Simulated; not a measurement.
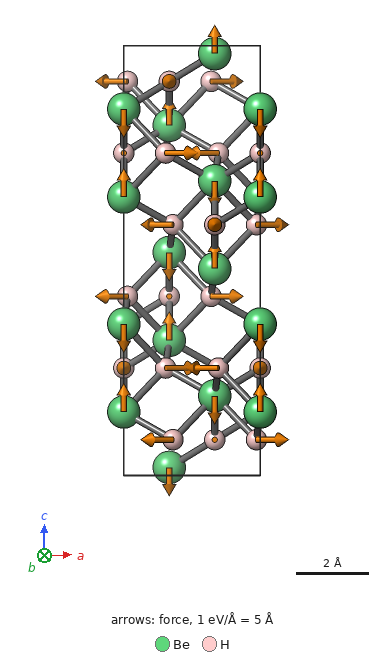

Starting geometry of crystalline Be2H3 (built on the corundum_167 type) (coarse preliminary run) with the computed forces as orange arrows. The picture is a ball-and-stick view of the conventional cell (3 times the calculation's cell), seen along the b axis. Lengths and directions refer to the drawn axes.

Case: corundum type (R-3c, No. 167).

Level of theory: DFT PBE, scalar-relativistic, plane waves, PAW.

Input file:
```yaml
crystal:
  lattice:
    - [2.2088922884, 1.2753045573, 4.0205156756]
    - [-2.2088922884, 1.2753045573, 4.0205156756]
    - [0.0, -2.5506091147, 4.0205156756]
  atoms:
    - { symbol: Be, position: [0.85218, 0.85218, 0.85218] }
    - { symbol: Be, position: [0.64782, 0.64782, 0.64782] }
    - { symbol: Be, position: [0.14782, 0.14782, 0.14782] }
    - { symbol: Be, position: [0.35218, 0.35218, 0.35218] }
    - { symbol: H, position: [0.05625, 0.44375, 0.75] }
    - { symbol: H, position: [0.75, 0.05625, 0.44375] }
    - { symbol: H, position: [0.44375, 0.75, 0.05625] }
    - { symbol: H, position: [0.94375, 0.55625, 0.25] }
    - { symbol: H, position: [0.25, 0.94375, 0.55625] }
    - { symbol: H, position: [0.55625, 0.25, 0.94375] }
basis:
  ecutwfc: 420
kpoints:
  mp_grid: { grid: [6, 6, 6] }
hamiltonian:
  xc: pbe
scf:
  occupations: { method: gaussian, width: 0.1 }
  lower_state_search: "off"
output:
  forces: true
  stress: true
  eigenvalues: true
relax:
  adjacent_minimum: "off"
  f_tol: 0.04
  max_steps: 70
  cell: { stress_tol: 0.4 }
```

Command:
```bash
dft run input.yaml --threads 1 --pin off --max-ram 2560MiB --backend cpu --events-out ev --progress --plain --runs-dir out
```

### Is this structure relaxed? If not, where do the atoms go?

It isn't relaxed: the largest force vector, on H atoms, is 0.21 eV/Å. The final displacements follow the starting forces only in part (cosine between the two patterns 0.60). The largest moves relative to the cell, 0.49 Å, are those of Be1, Be2, Be3 and Be4. Be4 goes along −c. Largest moves by element: Be 0.49 Å, H 0.03 Å. The volume changes by −6.6 %, with a = b 4.418 → 3.853 Å (−12.8 %), c 12.062 → 14.807 Å (+22.8 %). Near-neighbour distances that change, for instance: Be1–H5 1.830 → 1.586 Å, Be1–H10 1.722 → 1.959 Å. The space group stays R-3c (No. 167). After 11 accepted moves (14 points after the start) the energy has fallen by 1.243 eV per cell of the calculation. The largest force component goes from 0.21 to 0.0048 eV/Å. Pressure: −9.79 GPa at the start and 0.03 GPa at the end. The line search rejected the trial step at point 7 of the run, counted from 0. The SCF was repeated twice at an unchanged geometry on a basis and grid sized afresh for the cell, which shifted the energy by 21.7 meV per cell of the calculation at most.

The PBE cell relaxation behind this (10 atoms in its input) took 18 s (wall time) on one thread of Intel Xeon 6975P-C (Granite Rapids), with a peak memory of 0.41 GiB. The host was shared with other jobs. The program was a development build.
